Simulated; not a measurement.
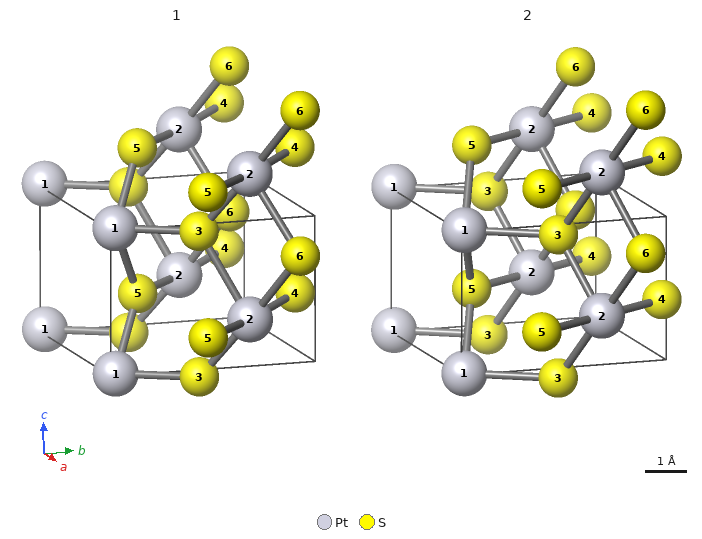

Two geometries of crystalline PtS2 (built on the rutile type), drawn at one scale. One is the start of a relaxation, the other its converged end. Style: ball-and-stick. Shown: the cell of the calculation, repeated 2 × 1 × 2 with one cell outlined, slightly off an axis.

Level of theory: DFT, PBEsol, plane waves, PAW. Settings: plane-wave cutoff 420 eV; k-point mesh 4 × 4 × 4; occupations fermi dirac; smearing width 0.05 eV; no spin polarisation; cell and atoms relaxed; force threshold 0.01 eV/Å; at most 120 steps.

Which one is relaxed?

Structure 2 is the relaxed one. Case: shaken. The atom that moves furthest relative to the cell is S4 (0.53 Å roughly along [2 1 −1]). By element the largest moves are S 0.53 Å, Pt 0.16 Å. The volume changes by −2.1 %, with a 5.326 → 5.284 Å (−0.8 %), b 5.415 → 5.424 Å (+0.2 %), c 3.725 → 3.669 Å (−1.5 %), α 90.3° → 90.0°, β 90.4° → 90.0°. Some distances before and after: S4–S5 3.940 → 2.880 Å, S3–S6 3.713 → 2.880 Å, S4–S5 (another image) 2.672 → 3.049 Å, Pt2–S3 2.105 → 2.386 Å. Among the angles between lasting bonds that change: S4–Pt1–S4 113.0° → 100.5°, Pt1–S4–Pt1 113.0° → 100.5°, Pt1–S3–Pt2 133.5° → 122.9°. The space group (tolerance 0.01 Å) goes from P1 (No. 1) to Pnnm (No. 58). The energy falls by 276 meV per atom in 11 accepted moves (13 points after the start). The largest force component goes from 3.6 to 0.00062 eV/Å. Pressure: 8.57 GPa at the start and −0.01 GPa at the end. The line search rejected the trial step at point 9 of the run, counted from 0. The SCF was repeated once at an unchanged geometry on a basis and grid sized afresh for the cell, which shifted the energy by 0.1 meV per atom at most. Cost: 64 s on 2 threads of Arm Neoverse V2 (shared host), peak memory 0.39 GiB.

Limits of the set-up: the k-point mesh may be coarse for a cell with partly filled bands.
